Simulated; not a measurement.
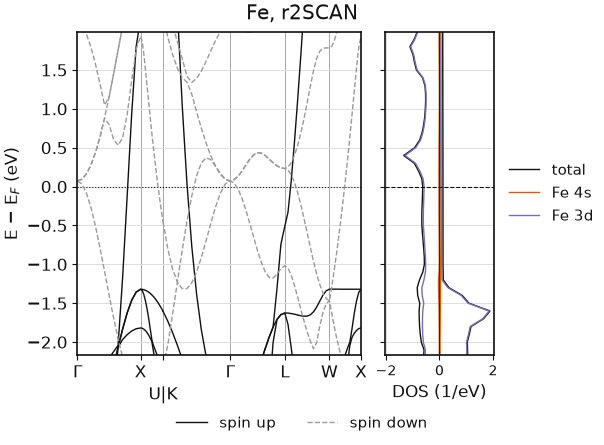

Band structure and density of states of Fe, space group Fm-3m, 1 atom in the cell, fcc type. DFT r2SCAN, scalar-relativistic, plane waves, PAW, spin-polarised, 20×20×20 k mesh, Gaussian smearing of 0.05 eV. Energies are counted from the Fermi level. The partial curves are projected on Löwdin-orthogonalised atomic shells. Spin-down states are drawn negative.

A metal: bands cross the Fermi level along this path. Bands cross the Fermi level on every line of the path. At L the nearest levels lie 0.51 eV below and 0.23 eV above the Fermi level. The density of states at the Fermi level is about 0.8 per eV and cell (mean within 0.25 eV).

Cost: the r2SCAN single point behind this took 27 s (wall time) on 2 threads (processor not recorded). The program was a development build.
